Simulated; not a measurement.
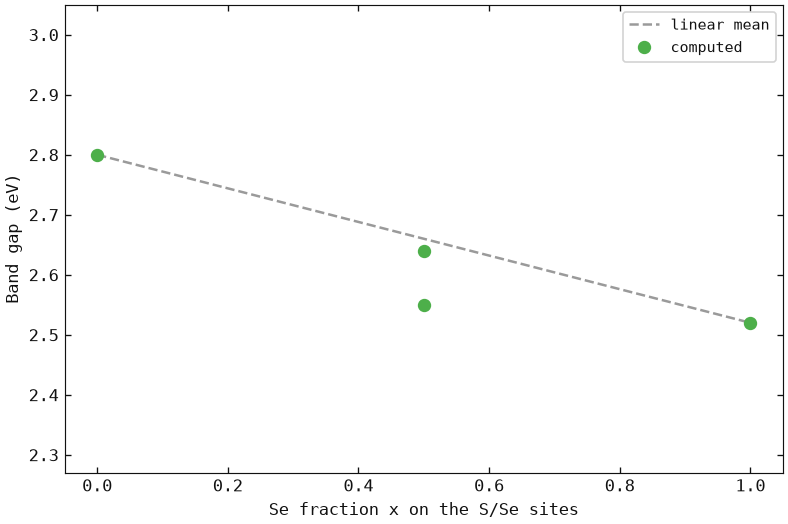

Band gap against composition for ordered alloys between CaS (x = 0) and CaSe (x = 1) on the rocksalt lattice, each cell relaxed with r2SCAN. Gaps are the smallest over the k points computed, and direct or indirect in the zone of each ordered cell. r2SCAN, built-in PAW set, no spin polarisation, no spin-orbit coupling.

### How large is the bowing?

With b = (linear mean − gap)/[x(1 − x)], the cells give 0.1 eV for Ca$_{2}$SeS ([001] layers) and 0.4 eV for Ca$_{2}$SeS ([111] layers).

| cell | x | atoms | space group | volume (Å³/atom) | gap (eV) | kind |
| --- | --- | --- | --- | --- | --- | --- |
| CaS | 0.00 | 2 | Fm-3m | 23.10 | 2.80 | indirect |
| Ca$_{2}$SeS | 0.50 | 4 | P4/mmm ([001] layers) | 24.64 | 2.64 | direct |
| Ca$_{2}$SeS | 0.50 | 4 | R-3m ([111] layers) | 24.59 | 2.55 | indirect |
| CaSe | 1.00 | 2 | Fm-3m | 26.13 | 2.52 | indirect |

The end compounds differ by 4.2 % in lattice parameter (cube root of the volume). Small ordered cells aren't random alloys; their gaps depend on the ordering. The PAW data sets were made with another functional. LDA, GGA and most meta-GGA functionals understate gaps. Ca$_{2}$SeS and CaSe: spin-orbit coupling is left out, which matters for Se. Ca$_{2}$SeS: the cell was built by a generator and needn't be a form met in nature.

Timing: 4 timed runs behind this (r2SCAN single point; inputs of 2 to 4 atoms) needed 1.9 to 19 s of wall time each, on 2 threads of Arm Neoverse V1 (where recorded). Some hosts were shared with other jobs. The program was a development build.
